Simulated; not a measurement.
YS: several calculations on one system

Part 1: Relaxation

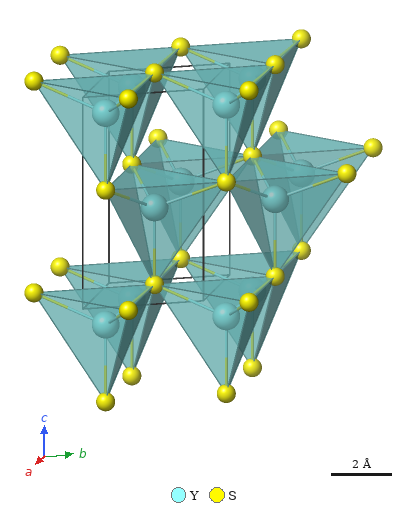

A crystal of YS (built on the wurtzite type), before the relaxation. A polyhedral model of the cell of the calculation, repeated 2 × 2 × 1 with one cell outlined, seen slightly off an axis.

Case: volume × 0.980.

Method: DFT PBE, scalar-relativistic, plane waves, PAW.

The input:
```yaml
crystal:
  lattice:
    - [4.2413367701, 0.0, 0.0]
    - [-2.1206683851, 3.6731053889, 0.0]
    - [0.0, 0.0, 7.2313503318]
  atoms:
    - { symbol: "Y", position: [0.6666666667, 0.3333333333, -0.00525496] }
    - { symbol: "Y", position: [0.3333333333, 0.6666666667, 0.49474504] }
    - { symbol: S, position: [0.6666666667, 0.3333333333, 0.63045496] }
    - { symbol: S, position: [0.3333333333, 0.6666666667, 0.13045496] }
basis:
  ecutwfc: 420
  ecutrho_ratio: 4
kpoints:
  mp_grid: { grid: [10, 10, 6] }
hamiltonian:
  xc: pbe
scf:
  occupations: { method: gaussian, width: 0.05 }
output:
  forces: true
  stress: true
  eigenvalues: true
relax:
  f_tol: 0.01
  max_steps: 40
  cell: { stress_tol: 0.1, fix: [volume] }
```

Launched with:
```bash
dft run input.yaml --threads 2 --pin off --max-ram 2662MiB --backend cpu --events-out ev --progress --plain --runs-dir out
```

Predict the outcome.

Answer. Over 3 accepted moves (4 points after the start) the energy falls by 0.7 meV per cell of the calculation. The largest force component goes from 0.011 to 0.0014 eV/Å. Pressure: 1.25 GPa at the start and 1.13 GPa at the end. At 1 point the geometry stayed and the basis and grid were re-selected for the new cell (energy shift of less than 0.05 meV per cell of the calculation at most each time). The largest moves relative to the cell, 0.018 Å, are those of Y1, Y2, S3 and S4. S4 goes along +c. Largest moves by element: S 0.018 Å, Y 0.018 Å. The drawn cell changes at constant volume: a = b 4.241 → 4.214 Å (−0.7 %), c 7.231 → 7.327 Å (+1.3 %). Among the contacts that change: Y1–S4 2.638 → 2.642 Å. The space group stays P6_3mc (No. 186). Cost: 31 s on 2 threads of Arm Neoverse V2 (shared host), peak memory 0.42 GiB.

The structure at the end:

```
CELL_PARAMETERS angstrom
4.21358 0.00000 0.00000
-2.10679 3.64907 0.00000
0.00000 0.00000 7.32693
ATOMIC_POSITIONS crystal
Y 0.66667 0.33333 0.99223
Y 0.33333 0.66667 0.49223
S 0.66667 0.33333 0.63297
S 0.33333 0.66667 0.13297
```

After the run, drawn alike:

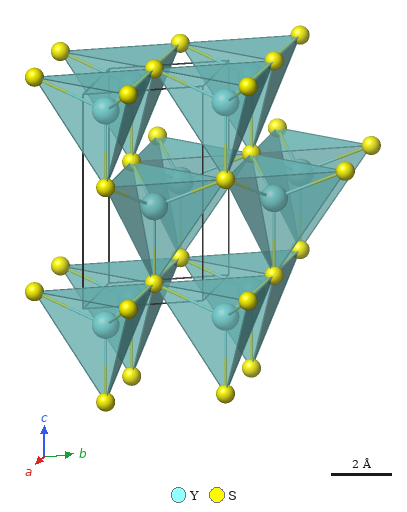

Part 2: Relaxation

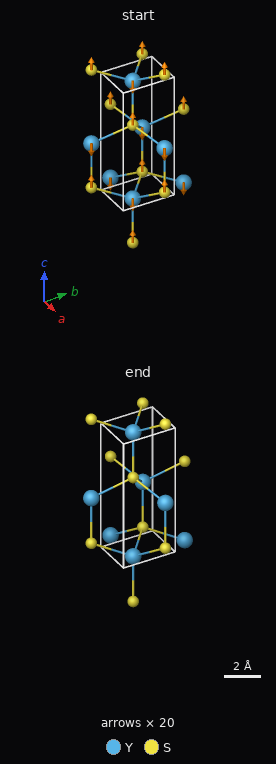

The structure of a crystal of YS (built on the wurtzite type) before (top) and after (bottom) a relaxation, at one scale. The orange arrows give the displacements (the part carried along by the change of the cell is left out), magnified 20 times.

Style: ball-and-stick. Shown: the cell of the calculation, from a free direction.

All numbers below come from an electronic-structure code, DFT PBE, scalar-relativistic, plane waves, PAW. (plane-wave cutoff 420 eV; k-point mesh 10 × 10 × 6; occupations gaussian; smearing width 0.05 eV; no spin polarisation; cell and atoms relaxed; force threshold 0.01 eV/Å; at most 60 steps)

Describe what moved and what it gained.

The largest moves relative to the cell, 0.038 Å, are those of Y and S atoms. Largest moves by element: S 0.038 Å, Y 0.038 Å. Cell: a = b 4.217 → 4.270 Å (+1.3 %), c 6.907 → 7.280 Å (+5.4 %). Volume +8.1 %. Some distances before and after: S–Y 2.584 → 2.656 Å. Bond angles that change, for instance: Y–S–Y 109.4° → 107.0°, S–Y–S 109.4° → 107.0°, S–Y–S 109.6° → 111.8°. The space group stays P6_3mc (No. 186). Over 6 accepted moves (8 points after the start) the energy falls by 35.4 meV per atom. The largest force component goes from 0.013 to 0.0011 eV/Å. Pressure: 5.44 GPa at the start and 0.00 GPa at the end. The line search rejected the trial step at point 5 of the run, counted from 0. The SCF was repeated once at an unchanged geometry on a basis and grid sized afresh for the cell, which shifted the energy by 0.1 meV per atom at most.

Part 3: A change

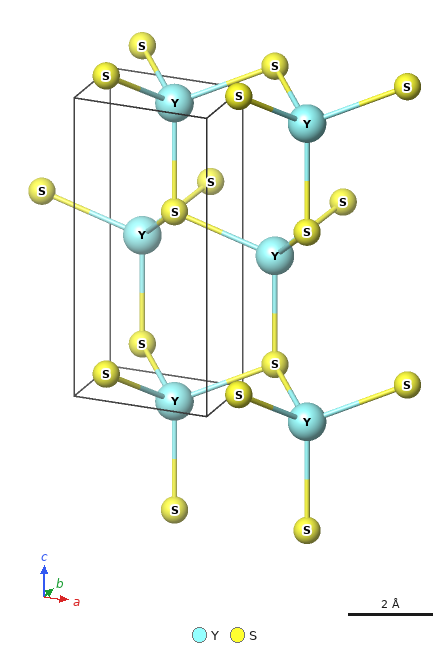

Reference structure: a crystal of YS (built on the wurtzite type). Style: ball-and-stick. Shown: the cell of the calculation, repeated 2 × 1 × 1 with one cell outlined, slightly off an axis.

Theory: DFT PBE, scalar-relativistic, plane waves, PAW. (plane-wave cutoff 420 eV; k-point mesh 10 × 10 × 6; occupations gaussian; smearing width 0.05 eV; no spin polarisation)

The variant: The cell is strained by +1.0 % along [2 0 −1], −1.0 % along [2 0 1], none along the third axis (volume 0.0 %), the atoms keeping their fractional coordinates. No relaxation follows.

Input
```yaml
crystal:
  lattice:
    - [4.2699953203, 0.0, -0.0426999532]
    - [-2.1349976602, 3.6979244214, 0.0213499766]
    - [-0.0728021229, 0.0, 7.2802122892]
  atoms:
    - { symbol: "Y", position: [0.6666666667, 0.3333333333, -0.00525496] }
    - { symbol: "Y", position: [0.3333333333, 0.6666666667, 0.49474504] }
    - { symbol: S, position: [0.6666666667, 0.3333333333, 0.63045496] }
    - { symbol: S, position: [0.3333333333, 0.6666666667, 0.13045496] }
basis:
  ecutwfc: 420
  ecutrho_ratio: 4
kpoints:
  mp_grid: { grid: [10, 10, 6] }
hamiltonian:
  xc: pbe
scf:
  occupations: { method: gaussian, width: 0.05 }
output:
  forces: true
  stress: true
  eigenvalues: true
```

Run as
```bash
dft run input.yaml --threads 2 --pin off --max-ram 2662MiB --backend cpu --events-out ev --progress --plain --runs-dir out
```

What is the effect?

Answer. Among the bonded contacts that change: S–Y 2.655 → 2.640 to 2.672 Å. The space group (tolerance 0.01 Å) goes from P6_3mc (No. 186) to Cc (No. 9). The energy changes by less than 1 meV per atom. The pressure goes from 0.0 to 0.0 GPa. The principal stresses (compression positive) are 0.4 GPa along [2 0 1], −0.3 GPa along [2 0 −1], none along the third axis. The largest forces, 0.1 eV/Å, act on Y1, Y2, S3 and S4; on Y2 it points along −a.
